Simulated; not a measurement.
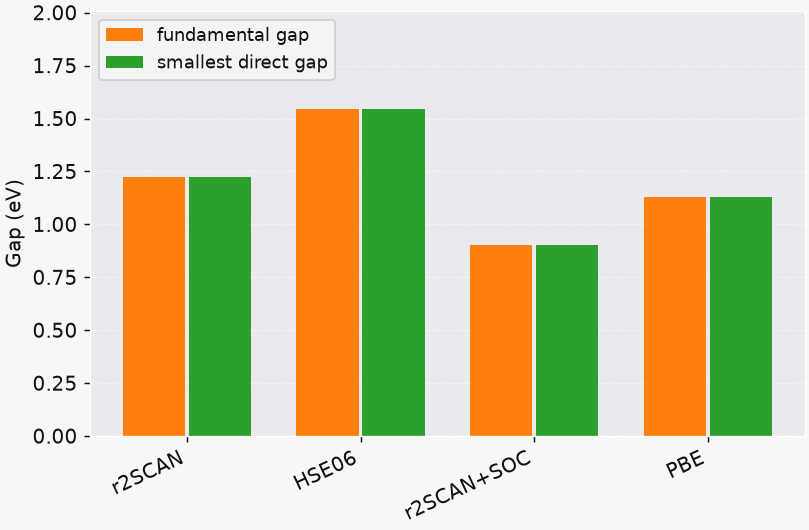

Gaps of Te2W (slab), 3 atoms in the cell, 2H monolayer type, hydrostatic strain −1.0%, at several levels of theory on one cell (plane waves and PAW; edges over the mesh and the special points).

### How does the gap depend on the level, and does its kind change?

In rising order: r2SCAN+SOC 0.90 eV, PBE 1.13 eV, r2SCAN 1.23 eV and HSE06 1.55 eV. It is direct at every level.

Time and hardware: 4 timed runs behind this took 7.3 to 27 s of wall time each, on 2 threads of AMD EPYC 7R13 (Zen 3), plus one NVIDIA H100 GPU for 2 of the runs. Shared hosts; development build.
